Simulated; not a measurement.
Nudged elastic band of Th18H (part 3 of 3)

Continued. System: Th18H (slab, 19 atoms in the cell). Method: DFT PBEsol, scalar-relativistic, plane waves, PAW, no spin polarisation; cutoff 420 eV, 3×2×1 k-mesh, Gaussian smearing of 0.05 eV. The input holds or restrains some coordinates. It belongs to a series of runs on one base structure; here: band between the two ends.

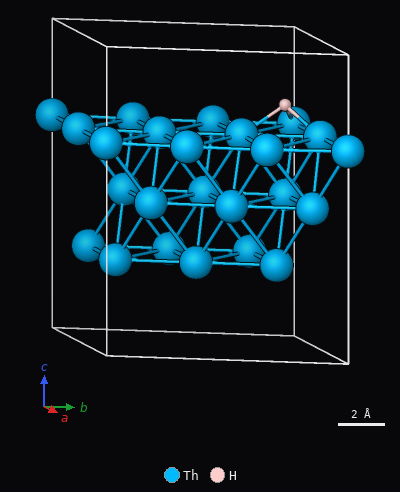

*The structure as given in the input (ball-and-stick view of the cell of the calculation, with the vacuum cut short, seen slightly off an axis). An atom can appear more than once, as a periodic image.*

## Output, continued
```
  k-point 3: bands = ["-33.9861", "-33.9695", "-33.9268", "-33.9224", "-33.9134", "-33.9024", "-33.8710", "-33.8655", "-33.8608", "-33.8562", "-33.8156", "-33.7869", "-33.4502", "-33.4073", "-33.3976", "-33.3633", "-33.3515", "-33.3477", "-12.7584", "-12.7438", "-12.7340", "-12.7032", "-12.5727", "-12.5585", "-12.5510", "-12.5490", "-12.5375", "-12.5085", "-12.4951", "-12.4818", "-12.2771", "-12.2700", "-12.1124", "-12.0429", "-12.0345", "-12.0289", "-12.0199", "-12.0012", "-11.9924", "-11.9816", "-11.7140", "-11.6977", "-11.6937", "-11.6862", "-11.6662", "-11.6574", "-11.5453", "-11.4780", "-11.4530", "-11.4450", "-11.4161", "-11.4018", "-11.3987", "-11.3885", "-11.3859", "-11.1737", "-11.1687", "-11.1596", "-11.1129", "-11.1089", "-11.0986", "-11.0740", "-10.9513", "-10.9212", "-10.9143", "-10.9116", "-10.9085", "-10.9045", "-10.7672", "-10.7622", "-10.7414", "-10.6224", "1.8079", "2.6017", "3.4473", "3.6465", "3.6533", "3.6601", "3.7023", "3.7474", "3.7886", "4.0409", "4.0442", "4.0708", "4.1779", "4.2474", "4.3609", "4.3679", "4.4044", "4.5639", "4.5823", "4.5912", "4.6075", "4.6277", "4.6670", "4.6839", "4.8804", "4.9007", "4.9453", "4.9905", "4.9972", "5.0282", "5.0367", "5.1672", "5.3014", "5.3515", "5.3745", "5.5817", "5.7261", "5.7380", "5.7466", "5.8185", "5.9001", "5.9086", "5.9304", "5.9523", "6.2551", "6.4495", "6.5705", "6.5758", "6.5819", "6.5941", "6.5978", "6.6088", "6.6397", "6.6946", "6.7230", "6.7365", "6.8363", "6.8576", "6.8772"]
this run last wrote the band of iteration 10 to [file]
--- NEB band (7 images, 10 band iterations, 723 SCF iterations) ---
  forward barrier  = 0.372739 eV
  backward barrier = 0.372739 eV
  lagrangian_above_aufbau_ev (what the smearing adds, to first order; not taken off the barriers): saddle image -0.019954 eV, end points -0.023736 and -0.023736 eV
  climbing image's point = a first-order saddle point (lowest curvatures found: -0.97 and 0.17 eV/Å²)
  energies are F+E_penalty+E_count in eV, relative to image 0
  image     s (Å)  Δ vs image 0  max|band force component| (eV/Å)
      0    0.0000      0.000000                                 —
      1    0.8117      0.292679                          6.152e-3
      2    1.6233      0.273446                          9.754e-3
      3    2.4347      0.147953                          1.704e-2
  *   4    3.2462      0.372739                          7.993e-3
      5    3.8999      0.192405                          9.608e-3
      6    4.5536      0.000000                                 —
  saddle-point geometry (image 4):
  cell:  # Å, volume = 1197.8535 Å³
    - [7.184205, 0.0, 0.0]
    - [5.388154, 9.332556, 0.0]
    - [0.0, 0.0, 17.865879]
  atoms:
    - { symbol: Th, position: [0.1666667, 0.11111109999999999, 0.055972599999999983] }
    - { symbol: Th, position: [0.6666667, 0.11111109999999999, 0.055972599999999983] }
    - { symbol: Th, position: [0.1666667, 0.44444439999999996, 0.055972599999999983] }
    - { symbol: Th, position: [0.6666667, 0.44444439999999996, 0.055972599999999983] }
    - { symbol: Th, position: [0.16666670000000006, 0.7777778, 0.055972599999999983] }
    - { symbol: Th, position: [0.6666667000000003, 0.7777778, 0.055972599999999983] }
    - { symbol: Th, position: [-0.16925616373421365, 0.22391628906291514, 0.2112850768785444] }
    - { symbol: Th, position: [0.3330267991606384, 0.22301137685334868, 0.2095200321011469] }
    - { symbol: Th, position: [-0.16747994415895465, 0.5549338438892459, 0.2100325250075615] }
    - { symbol: Th, position: [0.33254624929760107, 0.5572709043027068, 0.21018029122795823] }
    - { symbol: Th, position: [-0.16611705167764423, 0.8890522913789808, 0.21097361925702007] }
    - { symbol: Th, position: [0.330604855191594, 0.8902859231003128, 0.210558349548937] }
    - { symbol: Th, position: [0.0007095510133892755, -0.0011535070286670364, 0.36536613360733167] }
    - { symbol: Th, position: [0.4974433432491661, 0.002373916780929357, 0.36599568460811865] }
    - { symbol: Th, position: [0.003750171549817022, 0.33164898325966685, 0.3656705146711679] }
    - { symbol: Th, position: [0.5001620035457671, 0.33047965392635703, 0.3657239997953479] }
    - { symbol: Th, position: [-0.0013239659011258231, 0.6648108450646576, 0.3668363475279349] }
    - { symbol: Th, position: [0.5039795006654678, 0.6659309374435474, 0.3665788636850245] }
    - { symbol: H, position: [0.7371342235258463, 0.6840451920806392, 0.44476221717172093] }
```

## The last band as extended XYZ (Å, eV, eV/Å)
```
19
Lattice="7.1842 0.0000 0.0000 5.3882 9.3326 0.0000 0.0000 0.0000 17.8659" Properties=species:S:1:pos:R:3:forces:R:3 image=0 energy=-235016.61472
Th    1.7961    1.0370    1.0000    0.0024   0.0309  -0.0560
Th    5.3882    1.0370    1.0000    0.0023  -0.0043   0.0216
Th    3.5921    4.1478    1.0000    0.0213  -0.0103   0.0658
Th    7.1842    4.1478    1.0000   -0.0077  -0.0578  -0.0049
Th    5.3882    7.2587    1.0000   -0.0088  -0.0123  -0.0130
Th    8.9803    7.2587    1.0000    0.0067   0.0413  -0.0091
Th   -0.0007    2.0584    3.7827    0.0067  -0.0010  -0.0037
Th    3.5935    2.0673    3.7698   -0.0081  -0.0044   0.0030
Th    1.7948    5.1704    3.7577   -0.0027  -0.0001   0.0023
Th    5.3926    5.1675    3.7643    0.0063   0.0153   0.0082
Th    3.6011    8.2914    3.7708   -0.0010  -0.0035   0.0031
Th    7.1826    8.2912    3.7551   -0.0026  -0.0073  -0.0017
Th    0.0492   -0.0380    6.5834   -0.0125   0.0093  -0.0076
Th    3.5606   -0.0407    6.5826    0.0038   0.0029  -0.0134
Th    1.8004    3.1039    6.5327    0.0042   0.0019   0.0053
Th    5.3939    3.0815    6.5358   -0.0020   0.0137  -0.0112
Th    3.5911    6.1898    6.5157   -0.0042  -0.0004  -0.0007
Th    7.1968    6.2587    6.5632   -0.0058  -0.0127   0.0024
H     7.1922    8.2790    7.7667    0.0019  -0.0011   0.0095
19
Lattice="7.1842 0.0000 0.0000 5.3882 9.3326 0.0000 0.0000 0.0000 17.8659" Properties=species:S:1:pos:R:3:forces:R:3 image=1 energy=-235016.32204
Th    1.7961    1.0370    1.0000    0.0334   0.0187  -0.0530
Th    5.3882    1.0370    1.0000   -0.0117  -0.0068   0.0175
Th    3.5921    4.1478    1.0000    0.0390  -0.0110   0.0626
Th    7.1842    4.1478    1.0000    0.0131  -0.0429  -0.0515
Th    5.3882    7.2587    1.0000    0.0333  -0.0370  -0.0523
Th    8.9803    7.2587    1.0000   -0.0352   0.0692   0.0151
Th    0.0252    2.0623    3.7887    0.0081  -0.0068   0.0068
Th    3.6096    2.0834    3.7563    0.0058  -0.0057   0.0033
Th    1.8132    5.1817    3.7556    0.0047  -0.0064  -0.0020
Th    5.4127    5.1700    3.7471    0.0097  -0.0066   0.0031
Th    3.6316    8.2958    3.7600    0.0106  -0.0003  -0.0058
Th    7.1911    8.3082    3.7635    0.0053  -0.0068  -0.0014
Th    0.0815   -0.0177    6.5851    0.0434  -0.0209   0.0169
Th    3.6470   -0.0100    6.5528    0.0258  -0.0346   0.0064
Th    1.8336    3.1154    6.5324    0.0173  -0.0174   0.0030
Th    5.4318    3.0922    6.5286    0.0197  -0.0240   0.0026
Th    3.6252    6.2140    6.5044    0.0471  -0.0371  -0.0244
Th    7.2298    6.2245    6.5384    0.0419  -0.0008   0.0085
H     7.8882    7.9103    7.8934   -0.3113   0.1775   0.0446
19
Lattice="7.1842 0.0000 0.0000 5.3882 9.3326 0.0000 0.0000 0.0000 17.8659" Properties=species:S:1:pos:R:3:forces:R:3 image=2 energy=-235016.34127
Th    1.7961    1.0370    1.0000    0.0510  -0.0366   0.0203
Th    5.3882    1.0370    1.0000   -0.0274  -0.0084   0.0049
Th    3.5921    4.1478    1.0000    0.0096  -0.0140   0.0605
Th    7.1842    4.1478    1.0000   -0.0444   0.0715   0.0269
Th    5.3882    7.2587    1.0000    0.0263  -0.0061  -0.0172
Th    8.9803    7.2587    1.0000   -0.0502   0.0251  -0.0211
Th    0.0082    2.0783    3.7696   -0.0068   0.0093  -0.0119
Th    3.5947    2.0971    3.7511   -0.0069   0.0087  -0.0028
Th    1.8056    5.1964    3.7638   -0.0025   0.0083   0.0047
Th    5.3865    5.1819    3.7425   -0.0161   0.0054   0.0017
Th    3.6104    8.2962    3.7617   -0.0075  -0.0003  -0.0049
Th    7.1745    8.3190    3.7642   -0.0087   0.0029   0.0023
Th   -0.0265    0.0414    6.5463   -0.0557   0.0330  -0.0194
Th    3.5878    0.0664    6.5361   -0.0284   0.0453  -0.0135
Th    1.7782    3.1440    6.5291   -0.0341   0.0100   0.0012
Th    5.3879    3.1370    6.5289   -0.0226   0.0131   0.0013
Th    3.5117    6.2842    6.5588   -0.0589   0.0332   0.0276
Th    7.1326    6.2306    6.5243   -0.0493   0.0016  -0.0071
H     8.5446    7.5253    7.7856    0.3322  -0.2020  -0.0536
19
Lattice="7.1842 0.0000 0.0000 5.3882 9.3326 0.0000 0.0000 0.0000 17.8659" Properties=species:S:1:pos:R:3:forces:R:3 image=3 energy=-235016.46676
Th    1.7961    1.0370    1.0000    0.0448  -0.0550   0.0410
Th    5.3882    1.0370    1.0000   -0.0254  -0.0702   0.0091
Th    3.5921    4.1478    1.0000    0.0892  -0.0010   0.0777
Th    7.1842    4.1478    1.0000   -0.0701   0.0568  -0.0222
Th    5.3882    7.2587    1.0000    0.0154  -0.0210  -0.0174
Th    8.9803    7.2587    1.0000   -0.0094  -0.0109  -0.0253
Th    0.0098    2.0263    3.7610    0.0070  -0.0055  -0.0113
Th    3.6006    2.0266    3.7547    0.0044  -0.0077   0.0049
Th    1.8083    5.1326    3.7565    0.0022  -0.0025   0.0052
Th    5.4018    5.1207    3.7363    0.0010  -0.0152  -0.0043
Th    3.6108    8.2341    3.7643    0.0131  -0.0041  -0.0034
Th    7.1831    8.2541    3.7699    0.0070   0.0002   0.0092
Th    0.0195   -0.0738    6.5333   -0.0142   0.0059  -0.0012
Th    3.6303   -0.1119    6.5560   -0.0038  -0.0038   0.0019
Th    1.8154    2.9963    6.5319   -0.0104  -0.0110   0.0000
Th    5.4178    2.9831    6.5397    0.0045   0.0065  -0.0011
Th    3.6228    6.0963    6.5260    0.0136  -0.0176  -0.0184
Th    7.2173    6.0790    6.5279   -0.0212  -0.0206  -0.0099
H     9.0210    7.0645    7.6484   -0.0473   0.1768  -0.0345
19
Lattice="7.1842 0.0000 0.0000 5.3882 9.3326 0.0000 0.0000 0.0000 17.8659" Properties=species:S:1:pos:R:3:forces:R:3 image=4 energy=-235016.24198
Th    1.7961    1.0370    1.0000   -0.0182  -0.0135   0.0110
Th    5.3882    1.0370    1.0000    0.0201  -0.0147   0.0040
Th    3.5921    4.1478    1.0000    0.0801   0.0526   0.0310
Th    7.1842    4.1478    1.0000   -0.0802   0.0105   0.0232
Th    5.3882    7.2587    1.0000   -0.0065  -0.0089  -0.0386
Th    8.9803    7.2587    1.0000    0.0087  -0.0143  -0.0295
Th   -0.0095    2.0897    3.7748    0.0011  -0.0014  -0.0014
Th    3.5942    2.0813    3.7433    0.0025  -0.0015   0.0004
Th    1.7869    5.1790    3.7524    0.0011  -0.0026   0.0039
Th    5.3917    5.2008    3.7551    0.0003  -0.0002   0.0008
Th    3.5969    8.2971    3.7692    0.0014  -0.0008  -0.0009
Th    7.1721    8.3086    3.7618    0.0026   0.0004   0.0020
Th   -0.0011   -0.0108    6.5276    0.0013  -0.0018   0.0002
Th    3.5865    0.0222    6.5388   -0.0081  -0.0063  -0.0005
Th    1.8139    3.0951    6.5330   -0.0053  -0.0026  -0.0005
Th    5.3739    3.0842    6.5340   -0.0032   0.0017  -0.0016
Th    3.5726    6.2044    6.5539   -0.0022   0.0032  -0.0022
Th    7.2088    6.2148    6.5493    0.0005   0.0032   0.0001
H     8.9815    6.3839    7.9461    0.0041  -0.0027  -0.0014
19
Lattice="7.1842 0.0000 0.0000 5.3882 9.3326 0.0000 0.0000 0.0000 17.8659" Properties=species:S:1:pos:R:3:forces:R:3 image=5 energy=-235016.42231
Th    1.7961    1.0370    1.0000   -0.0321  -0.0345  -0.0082
Th    5.3882    1.0370    1.0000    0.0311   0.0068   0.0823
Th    3.5921    4.1478    1.0000    0.0309   0.0793  -0.0076
Th    7.1842    4.1478    1.0000   -0.0189   0.0088   0.0064
Th    5.3882    7.2587    1.0000    0.0123   0.0096  -0.0242
Th    8.9803    7.2587    1.0000   -0.0175   0.0068  -0.0691
Th   -0.0019    2.1056    3.7814    0.0056   0.0109   0.0032
Th    3.5842    2.0999    3.7581   -0.0034   0.0137   0.0111
Th    1.7867    5.1978    3.7565    0.0007   0.0137   0.0030
Th    5.3907    5.2112    3.7674   -0.0011   0.0097   0.0090
Th    3.5894    8.3211    3.7628   -0.0022   0.0189  -0.0037
Th    7.1734    8.3131    3.7603    0.0044   0.0047   0.0012
Th    0.0038    0.0422    6.5264    0.0069   0.0425  -0.0009
Th    3.5797    0.0859    6.5319   -0.0123   0.0384  -0.0069
Th    1.8127    3.2198    6.5840   -0.0062   0.0878   0.0354
Th    5.3732    3.1387    6.5257    0.0004   0.0469  -0.0053
Th    3.5627    6.2782    6.5564   -0.0058   0.0557   0.0002
Th    7.2202    6.2886    6.5596    0.0110   0.0492   0.0145
H     8.9844    5.7649    7.8974   -0.0037  -0.4688  -0.0403
19
Lattice="7.1842 0.0000 0.0000 5.3882 9.3326 0.0000 0.0000 0.0000 17.8659" Properties=species:S:1:pos:R:3:forces:R:3 image=6 energy=-235016.61472
Th    1.7961    1.0370    1.0000   -0.0077  -0.0578  -0.0049
Th    5.3882    1.0370    1.0000    0.0213  -0.0103   0.0658
Th    3.5921    4.1478    1.0000    0.0067   0.0413  -0.0091
Th    7.1842    4.1478    1.0000   -0.0088  -0.0123  -0.0130
Th    5.3882    7.2587    1.0000    0.0023  -0.0043   0.0216
Th    8.9803    7.2587    1.0000    0.0024   0.0309  -0.0560
Th    0.0044    2.0566    3.7643    0.0063   0.0153   0.0082
Th    3.5909    2.0596    3.7577   -0.0027  -0.0002   0.0023
Th    1.7945    5.1803    3.7551   -0.0026  -0.0073  -0.0017
Th    5.3971    5.1806    3.7708   -0.0010  -0.0035   0.0031
Th    3.5935    8.2890    3.7698   -0.0081  -0.0044   0.0030
Th    7.1835    8.2801    3.7827    0.0067  -0.0010  -0.0037
Th    0.0057   -0.0294    6.5358   -0.0020   0.0137  -0.0112
Th    3.5964   -0.0070    6.5327    0.0042   0.0019   0.0052
Th    1.8086    3.1478    6.5632   -0.0058  -0.0127   0.0024
Th    5.3872    3.0789    6.5157   -0.0042  -0.0003  -0.0007
Th    3.5606    6.1810    6.5826    0.0038   0.0028  -0.0134
Th    7.2334    6.1837    6.5834   -0.0125   0.0093  -0.0076
H     8.9883    5.1681    7.7667    0.0019  -0.0011   0.0095
```

The run was set up as follows.

## Input file
```yaml
crystal:
  lattice:
    - [7.184205, 0.0, 0.0]
    - [5.388154, 9.332556, 0.0]
    - [0.0, 0.0, 17.865879]
  atoms:
    - { symbol: Th, position: [0.1666667, 0.1111111, 0.0559726] }
    - { symbol: Th, position: [0.6666667, 0.1111111, 0.0559726] }
    - { symbol: Th, position: [0.1666667, 0.4444444, 0.0559726] }
    - { symbol: Th, position: [0.6666667, 0.4444444, 0.0559726] }
    - { symbol: Th, position: [0.1666667, 0.7777778, 0.0559726] }
    - { symbol: Th, position: [0.6666667, 0.7777778, 0.0559726] }
    - { symbol: Th, position: [-0.16551456, 0.22056119, 0.21172565] }
    - { symbol: Th, position: [0.33405502, 0.22151662, 0.21100299] }
    - { symbol: Th, position: [-0.1656887, 0.55401931, 0.21032944] }
    - { symbol: Th, position: [0.33533877, 0.55370522, 0.21069894] }
    - { symbol: Th, position: [-0.16507986, 0.88844224, 0.21106232] }
    - { symbol: Th, position: [0.33347179, 0.88841352, 0.21018067] }
    - { symbol: Th, position: [0.00990579, -0.00407313, 0.36849043] }
    - { symbol: Th, position: [0.49888884, -0.00436616, 0.36844648] }
    - { symbol: Th, position: [0.00116032, 0.33258671, 0.36565492] }
    - { symbol: Th, position: [0.50316132, 0.33018371, 0.36582785] }
    - { symbol: Th, position: [0.00242877, 0.66324342, 0.36469878] }
    - { symbol: Th, position: [0.49878075, 0.67062954, 0.36735779] }
    - { symbol: H, position: [0.33578685, 0.88710657, 0.43472402] }
basis:
  ecutwfc: 420.0
kpoints:
  mp_grid: { grid: [3, 2, 1] }
hamiltonian:
  xc: pbesol
scf:
  occupations: { method: gaussian, width: 0.05 }
  lower_state_search: "off"
neb:
  images: 5
  f_tol: 0.03
  initial_path: idpp
  max_iterations: 49
  constraints: [{ sites: [0, 1, 2, 3, 4, 5] }]
  final_atoms:
    - { symbol: Th, position: [0.1666667, 0.1111111, 0.0559726] }
    - { symbol: Th, position: [0.6666667, 0.1111111, 0.0559726] }
    - { symbol: Th, position: [0.1666667, 0.4444444, 0.0559726] }
    - { symbol: Th, position: [0.6666667, 0.4444444, 0.0559726] }
    - { symbol: Th, position: [0.1666667, 0.7777778, 0.0559726] }
    - { symbol: Th, position: [0.6666667, 0.7777778, 0.0559726] }
    - { symbol: Th, position: [-0.16466122, 0.22037189, 0.21069894] }
    - { symbol: Th, position: [0.33431131, 0.22068598, 0.21032944] }
    - { symbol: Th, position: [-0.1665282, 0.55508019, 0.21018067] }
    - { symbol: Th, position: [0.33492015, 0.55510891, 0.21106232] }
    - { symbol: Th, position: [-0.16594497, 0.88818329, 0.21100299] }
    - { symbol: Th, position: [0.33448545, 0.88722786, 0.21172565] }
    - { symbol: Th, position: [0.00316133, -0.00314962, 0.36582785] }
    - { symbol: Th, position: [0.50116033, -0.00074662, 0.36565492] }
    - { symbol: Th, position: [-0.00121924, 0.33729621, 0.36735779] }
    - { symbol: Th, position: [0.50242878, 0.32991009, 0.36469878] }
    - { symbol: Th, position: [-0.00111115, 0.66230051, 0.36844648] }
    - { symbol: Th, position: [0.5099058, 0.66259354, 0.36849043] }
    - { symbol: H, position: [0.83578686, 0.55377324, 0.43472402] }
  order_check: true
```

Run as:
```bash
dft run input.yaml --threads 4 --pin off --max-ram 10240MiB --backend cpu --events-out ev --progress --plain --runs-dir out
```

## Summary

```tsv
quantity	value
outcome	converged under the restraints of the input
highest image above the start	0.373 eV
highest image above the end	0.373 eV
electrons treated	217
hardware	4 threads of Intel Xeon (Granite Rapids), 16 GiB of memory available, shared host
wall time	15 min (CPU time 44 min)
peak memory	6.4 GiB
```

## Notes

Spin–orbit coupling is left out, which matters for Th.
